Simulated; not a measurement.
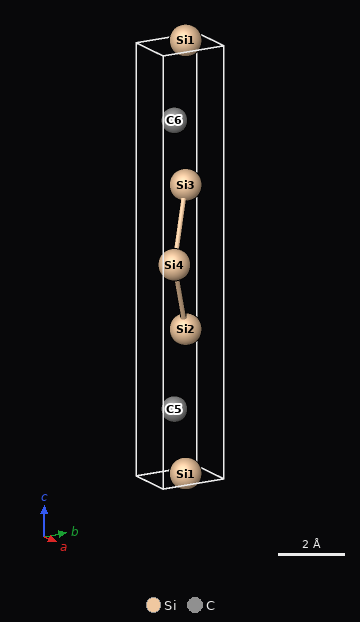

**Figure 1.** The structure as given in the input (ball-and-stick view of the cell of the calculation, seen at an oblique angle; atoms are numbered from 1 in the order of the input). An atom can appear more than once, as a periodic image.

## Two runs on Si₂C

System: Si₂C (P-6m2, 6 atoms in the cell).
Method of run A: DFT PBE, scalar-relativistic, plane waves, PAW, spin-polarised.

The structure was made by a generator, so it may or may not be a known phase. Text and figures count atoms from 1; the logs count them from 0 in places.

**Input, run A**
```yaml
crystal:
  lattice:
    - [2.73645281, 0.0, 0.0]
    - [-1.3682264, 2.36983765, 0.0]
    - [0.0, 0.0, 13.32506501]
  atoms:
    - { symbol: Si, position: [0.33333333, 0.66666667, 0.0] }
    - { symbol: Si, position: [0.33333333, 0.66666667, 0.33333333] }
    - { symbol: Si, position: [0.33333333, 0.66666667, 0.66666667] }
    - { symbol: Si, position: [0.66666667, 0.33333333, 0.5] }
    - { symbol: C, position: [0.66666667, 0.33333333, 0.16666667], spin: 1.0 }
    - { symbol: C, position: [0.66666667, 0.33333333, 0.83333333], spin: 1.0 }
basis:
  ecutwfc: 420
kpoints:
  mp_grid: { grid: [6, 6, 2] }
hamiltonian:
  xc: pbe
scf:
  occupations: { method: gaussian, width: 0.1 }
  lower_state_search: "off"
output:
  forces: true
  stress: true
  eigenvalues: true
  populations: true
magnetization:
  spin_polarized: true
```

Launched with:
```bash
dft run input.yaml --threads 1 --pin off --max-ram 2560MiB --backend cpu --events-out ev --progress --plain --runs-dir out
```

Hardware: 1 thread of Intel Xeon @ 2.50GHz (Skylake/Cascade Lake), 189 GiB of memory available, shared host.

**Output, shortened to warnings, some set-up lines, iterations and results (run A)**
```
WARN: the starting moments were not kept: the SCF closed with an absolute magnetisation of 7.2e-6 μB, where they sum to 2 μB in size (2 sites). That is at most 0.1 of that sum. Measured as dr2_m measures the in/out step, that magnetisation stands 3.2e-12 eV from none, at or under the dr2_threshold of 1.0e-7 eV: it is no larger than a step whose dr2_m would equal this threshold. The system may …
Basis set: ecut = 420 eV, 1707 PW (Γ), exchange–correlation on 40×40×180 points (8 copies of the dense FFT grid, shifted against one another)
Symmetry: 12 space group operations
k-points: 14 of 72 (time reversal used)
Initial density: superposition of atomic densities (chi_scale 0.1, normalization cell, long waves 54 % of neutral atoms (reshape's long-wave potential 1.54 eV rms, cloud 1.87 Å wide))
[...]
SCF iter   1: F=—  HF=-3034.315885 eV  |F-HF|=—  |Δ(HF+E_count)|=         —  Δρ=3.87e-2 (↑3.87e-2 ↓1.81e-2)  dr2=4.19e1  dr2_m=2.02e-1  M=0.929 μB ∫|m|=0.963 μB  β_m=0.30  …
SCF iter   2: F=—  HF=-3033.325812 eV  |F-HF|=—  |Δ(HF+E_count)|=   9.90e-1  Δρ=1.90e-2 (↑1.90e-2 ↓1.25e-2)  dr2=1.15e1  dr2_m=7.34e-2  M=1.038 μB ∫|m|=1.056 μB  β_m=0.30  …
SCF iter   3: F=—  HF=-3033.259001 eV  |F-HF|=—  |Δ(HF+E_count)|=   6.68e-2  Δρ=1.93e-2 (↑1.24e-2 ↓1.93e-2)  dr2=9.08e0  dr2_m=1.15e-1  M=0.428 μB ∫|m|=0.769 μB  β_m=0.30  …
SCF iter   4: F=—  HF=-3033.021522 eV  |F-HF|=—  |Δ(HF+E_count)|=   2.37e-1  Δρ=9.73e-3 (↑9.73e-3 ↓8.62e-3)  dr2=1.17e0  dr2_m=4.86e-2  M=0.634 μB ∫|m|=0.714 μB  β_m=0.30  …
SCF iter   5: F=—  HF=-3032.995768 eV  |F-HF|=—  |Δ(HF+E_count)|=   2.58e-2  Δρ=8.63e-3 (↑8.63e-3 ↓6.49e-3)  dr2=1.55e-1  dr2_m=4.11e-2  M=0.504 μB ∫|m|=0.607 μB  β_m=0.30  …
[... 15 lines ...]
SCF iter  21: F=—  HF=-3033.060781 eV  |F-HF|=—  |Δ(HF+E_count)|=   2.09e-8  Δρ=2.30e-6 (↑2.09e-6 ↓2.30e-6)  dr2=3.88e-7  dr2_m=8.80e-10  M=-0.000 μB ∫|m|=0.000 μB  β_m=0.54  …
SCF iter  22: F=-3033.060781 eV  HF=-3033.060781 eV  |F-HF|=2.43e-8  |Δ(HF+E_count)|=   1.54e-8  Δρ=1.33e-6 (↑1.33e-6 ↓1.28e-6)  dr2=2.66e-8  dr2_m=1.00e-9  M=-0.000 μB …
SCF iter  23: F=-3033.060781 eV  HF=-3033.060781 eV  |F-HF|=5.00e-10  |Δ(HF+E_count)|=   1.79e-9  Δρ=5.28e-7 (↑5.28e-7 ↓4.80e-7)  dr2=9.27e-10  dr2_m=1.67e-10  M=-0.000 μB …
SCF iter  24: F=-3033.060781 eV  HF=-3033.060781 eV  |F-HF|=1.55e-10  |Δ(HF+E_count)|=  4.40e-10  Δρ=1.93e-7 (↑1.93e-7 ↓1.28e-7)  dr2=1.98e-10  dr2_m=1.33e-11  M=-0.000 μB …
SCF 1 converged in 24 iterations: F = -3033.060781 eV  dr2 = 1.98e-10
SCF converged after 24 iterations
Magnetization: -0.0000 μB (12.0000 up, 12.0000 down)
Absolute magnetization: 0.0000 μB (∫|ρ↑−ρ↓|, with the PAW one-centre terms)
Spin contamination: 0.0000 ħ² per cell (⟨S²⟩ above its minimum at these occupations)
Per-site moments (μB) at R_I (Å): [(-3.768192876946001e-7, 1.1242579104821746), (5.427667746317036e-7, 1.1242578656933793), (5.427667746178978e-7, 1.1242578656933793), (-1.6491850914369413e-7, 1.124257910482175), (-1.7856735373923898e-7, 1.1242578656933793), (-1.785673537472631e-7, …
Free energy (F): -3033.060781 eV
Harris-Foulkes:  -3033.060781 eV  (|F-HF|=1.55e-10)
Internal energy: -3033.043928 eV  (E = F + TS)
E sigma→0 (E₀):  -3033.052355 eV
Entropy (-TS):   -0.016854 eV (-2.809 meV/atom)
Fermi energy:    7.928135 eV
--- Per-component energies (eV) ---
  E_band       = 62.805130
  E_kinetic    = 301.304497
  E_local      = -154.966142  (includes V_loc(G=0)·N_el)
  E_nonlocal   = 157.158485
  E_hartree    = 34.450764
  E_xc         = -308.571590
  E_vxc        = -294.842243  (∫ρ·V_xc dr)
  E_paw        = -2241.935268  (= ΣΔE_a)
  E_vpaw       = -14.751093  (= ΣTr[D̂ρ^β])
  E_aug_tail   = 0.000031  (compensation charges beyond the density's cutoff)
  E_ewald      = -820.484705
  E_smearing   = -0.016854  (= −TS)
  E_closure    = -0.000000  (closes the sum)
  Σ components = -3033.060781   (vs F -3033.060781, Δ=0.00e0)
--- Forces (eV/Å), atoms counted from 1 ---
  atom   1  Si     0.00000000     0.00000000     0.00000000
  atom   2  Si    -0.00000000     0.00000000    -1.46798097
  atom   3  Si    -0.00000000    -0.00000000     1.46798097
  atom   4  Si     0.00000000     0.00000000    -0.00000000
  atom   5  C      0.00000000    -0.00000000     0.17585268
  atom   6  C      0.00000000    -0.00000000    -0.17585268
  max |Σ_I F_I| component: 5.27e-16 eV/Å
--- Stress (GPa, compression-positive) ---
      -10.033409       0.000000      -0.000000
       -0.000000     -10.033409      -0.000000
       -0.000000      -0.000000     -20.997918
  P = ⅓ Tr σ = -13.6882 GPa (-136.882 kbar)
--- Löwdin populations: 6 sites ---
  site symbol       q [e]    m [muB]
     0     Si      3.5951    -0.0000
     1     Si      3.7321     0.0000
     2     Si      3.7321     0.0000
     3     Si      3.9215    -0.0000
     4      C      4.3155    -0.0000
     5      C      4.3155    -0.0000
  spilling = 0.016175 (of n_electrons = 24.000000)
```

For run B the input was changed thus:
```diff
-    - { symbol: C, position: [0.66666667, 0.33333333, 0.16666667], spin: 1.0 }
-    - { symbol: C, position: [0.66666667, 0.33333333, 0.83333333], spin: 1.0 }
+    - { symbol: C, position: [0.66666667, 0.33333333, 0.16666667] }
+    - { symbol: C, position: [0.66666667, 0.33333333, 0.83333333] }
-  populations: true
-magnetization:
-  spin_polarized: true
```

What does this change do to the results?

The energy is the same within 0.01 meV per atom. The SCF takes 8 iterations against 24. On the same kind of shared host run B took about 0.28 times as long. The two runs start from different initial densities, which also moves the count.

**Output, shortened to warnings, some set-up lines, iterations and results (run B)**
```
Basis set: ecut = 420 eV, 1707 PW (Γ), exchange–correlation on 40×40×180 points (8 copies of the dense FFT grid, shifted against one another)
Symmetry: 12 space group operations
k-points: 14 of 72 (time reversal used)
Initial density: superposition of atomic densities (neutral atoms: chi_scale 0, normalization atom), corrected by the library's trained network
[...]
SCF iter   1: F=—  HF=-3033.062066 eV  |F-HF|=—  |Δ(HF+E_count)|=         —  Δρ=4.30e-3  dr2=5.66e-2  ethr=1.77e-3  ⟨swp⟩=6.5  Hψ=3276  notcnv=0  defer=9
SCF iter   2: F=—  HF=-3033.062555 eV  |F-HF|=—  |Δ(HF+E_count)|=   4.90e-4  Δρ=2.89e-3  dr2=3.62e-2  ethr=2.36e-4  ⟨swp⟩=1.0  Hψ=448  notcnv=0  defer=10
SCF iter   3: F=—  HF=-3033.061201 eV  |F-HF|=—  |Δ(HF+E_count)|=   1.35e-3  Δρ=9.65e-4  dr2=5.27e-3  ethr=1.51e-4  ⟨swp⟩=1.0  Hψ=250  notcnv=0  defer=10
SCF iter   4: F=—  HF=-3033.060942 eV  |F-HF|=—  |Δ(HF+E_count)|=   2.59e-4  Δρ=5.51e-4  dr2=1.49e-3  ethr=2.19e-5  ⟨swp⟩=2.0  Hψ=320  notcnv=0  defer=10
SCF iter   5: F=—  HF=-3033.060717 eV  |F-HF|=—  |Δ(HF+E_count)|=   2.25e-4  Δρ=8.84e-5  dr2=1.49e-5  ethr=6.21e-6  ⟨swp⟩=2.1  Hψ=318  notcnv=0  defer=10
SCF iter   6: F=—  HF=-3033.060781 eV  |F-HF|=—  |Δ(HF+E_count)|=   6.36e-5  Δρ=3.02e-5  dr2=9.18e-7  ethr=6.19e-8  ⟨swp⟩=2.1  Hψ=323  notcnv=0  defer=10
SCF iter   7: F=—  HF=-3033.060781 eV  |F-HF|=—  |Δ(HF+E_count)|=   5.48e-7  Δρ=8.03e-6  dr2=3.20e-7  ethr=3.82e-9  ⟨swp⟩=2.3  Hψ=383  notcnv=0  defer=10
SCF iter   8: F=-3033.060781 eV  HF=-3033.060781 eV  |F-HF|=1.02e-8  |Δ(HF+E_count)|=   1.63e-8  Δρ=2.34e-6  dr2=1.39e-8  ethr=4.17e-10  ⟨swp⟩=7.4  Hψ=1594  notcnv=0
SCF 1 converged in 8 iterations: F = -3033.060781 eV  dr2 = 1.39e-8
SCF converged after 8 iterations
Free energy (F): -3033.060781 eV
Harris-Foulkes:  -3033.060781 eV  (|F-HF|=1.02e-8)
Internal energy: -3033.043927 eV  (E = F + TS)
E sigma→0 (E₀):  -3033.052354 eV
Entropy (-TS):   -0.016854 eV (-2.809 meV/atom)
Fermi energy:    7.928119 eV
--- Per-component energies (eV) ---
  E_band       = 62.805055
  E_kinetic    = 301.304843
  E_local      = -154.966954  (includes V_loc(G=0)·N_el)
  E_nonlocal   = 157.158458
  E_hartree    = 34.451311
  E_xc         = -308.571612
  E_vxc        = -294.842278  (∫ρ·V_xc dr)
  E_paw        = -2241.935299  (= ΣΔE_a)
  E_vpaw       = -14.751119  (= ΣTr[D̂ρ^β])
  E_aug_tail   = 0.000031  (compensation charges beyond the density's cutoff)
  E_ewald      = -820.484705
  E_smearing   = -0.016854  (= −TS)
  E_closure    = -0.000000  (closes the sum)
  Σ components = -3033.060781   (vs F -3033.060781, Δ=0.00e0)
--- Forces (eV/Å), atoms counted from 1 ---
  atom   1  Si    -0.00000000     0.00000000     0.00000000
  atom   2  Si    -0.00000000     0.00000000    -1.46802152
  atom   3  Si    -0.00000000     0.00000000     1.46802152
  atom   4  Si     0.00000000     0.00000000    -0.00000000
  atom   5  C      0.00000000    -0.00000000     0.17586078
  atom   6  C      0.00000000    -0.00000000    -0.17586078
  max |Σ_I F_I| component: 5.55e-17 eV/Å
--- Stress (GPa, compression-positive) ---
      -10.033189       0.000000      -0.000000
        0.000000     -10.033189      -0.000000
       -0.000000      -0.000000     -20.998135
  P = ⅓ Tr σ = -13.6882 GPa (-136.882 kbar)
```

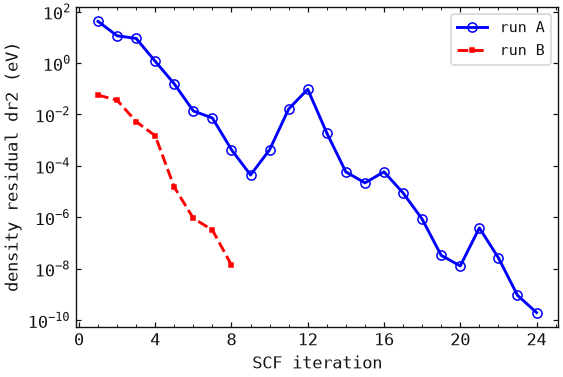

**Figure 2.** Convergence of the two runs: density residual dr2 against the SCF iteration. Run A takes 24 iterations in all, and run B takes 8.

**The two runs side by side**

```tsv
quantity	run A	run B
outcome	converged	converged
free energy per atom (eV)	−505.5101	−505.5101
energy per atom, smearing taken to zero (eV)	−505.5087	−505.5087
gap on the mesh (eV)	0.00	0.00
net moment of the cell (μB)	0.00	–
absolute moment of the cell (μB)	0.00	–
pressure (GPa)	−13.69	−13.69
largest force (eV/Å)	1.468	1.468
SCF iterations	24	8
irreducible k-points	14	14
plane waves at Γ	1707	1707
wall time (shared host)	22 s	6.1 s
```

For run A: Warnings: starting moments were lost or changed.
